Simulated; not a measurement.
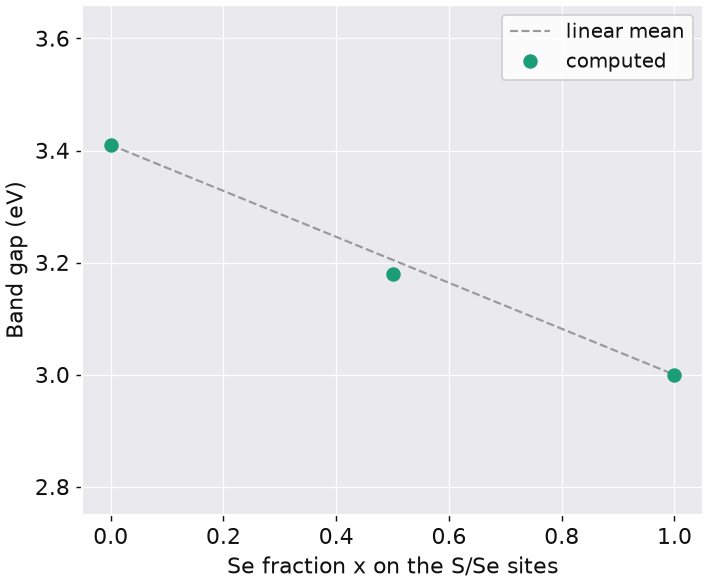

Band gap against composition for ordered alloys between CaS (x = 0) and CaSe (x = 1) on the rocksalt lattice, each cell relaxed with r2SCAN. Gaps are the smallest over the k points computed, and direct or indirect in the zone of each ordered cell. Level of theory: HSE06, built-in PAW set, no spin polarisation, no spin-orbit coupling.

**How large is the bowing?**

With b = (linear mean − gap)/[x(1 − x)], the cells give 0.1 eV for Ca₂SeS ([001] layers).

```
  cell     x  atoms            space group  volume (Å³/atom)  gap (eV)      kind
   CaS  0.00      2                  Fm-3m             23.10      3.41  indirect
Ca₂SeS  0.50      4  P4/mmm ([001] layers)             24.64      3.18    direct
  CaSe  1.00      2                  Fm-3m             26.13      3.00  indirect
```

The end compounds differ by 4.2 % in lattice parameter (cube root of the volume). Small ordered cells aren't random alloys; their gaps depend on the ordering. The k mesh is thin for exact exchange. The PAW data sets were made with another functional. Ca₂SeS and CaSe: spin-orbit coupling is left out, which matters for Se. Ca₂SeS: the cell was built by a generator and needn't be a form met in nature.

Run times: 3 timed runs behind this (HSE06 single point; inputs of 2 to 4 atoms) took 42 to 70 s of wall time each, on 2 threads of Arm Neoverse V1 (where recorded). Some hosts were shared, and the program was a development build.
